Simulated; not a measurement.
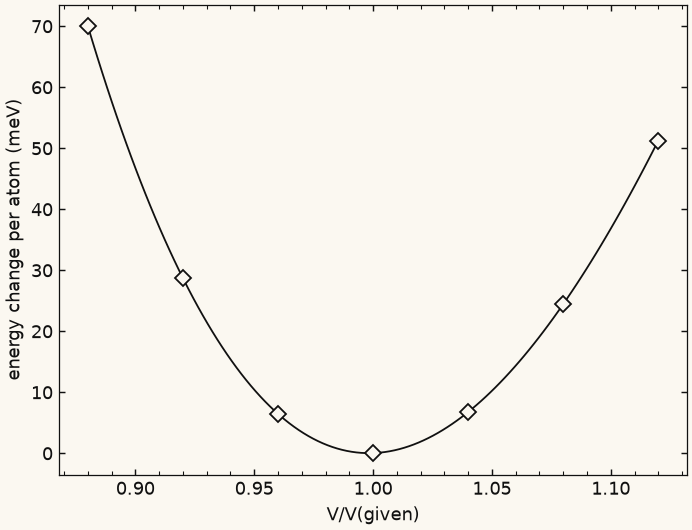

The picture above shows the energy change per atom against V/V(given) for As, space group Fd-3m (No. 227).

Structure:
```
As
1.0
     0.00000    3.05806    3.05806
     3.05806    0.00000    3.05806
     3.05806    3.05806    0.00000
As
2
Cartesian
  0.7645 0.7645 0.7645
  5.3516 5.3516 5.3516
```

How it was computed, with an electronic-structure code: plane-wave DFT, scalar-relativistic PAW made under PBE with cores redone for the functional, no dispersion; the given relaxed cell is scaled uniformly, energy at zero smearing counts from the unscaled cell, pressure at the given Fermi-Dirac smearing is positive in compression. Level: PBE, no spin polarisation.

wave cutoff 420 eV; smearing width 0.1 eV; k mesh 10×10×10.

V(given) is 28.60 Å³/atom.

Question: How stiff is the solid, and where is its volume at rest?

Answer: A third-order Birch–Murnaghan fit gives V0 = 28.55 Å³/atom, B0 = 46.2 GPa and B′ = 3.6.

Timing: 7 timed runs behind this (PBE equation of state; inputs of 2 atoms) took 3.3 to 5.9 s of wall time each (median 4.1 s), on one thread of Intel Xeon Platinum 8259CL (Skylake/Cascade Lake). The hosts were shared, and the program was a development build.
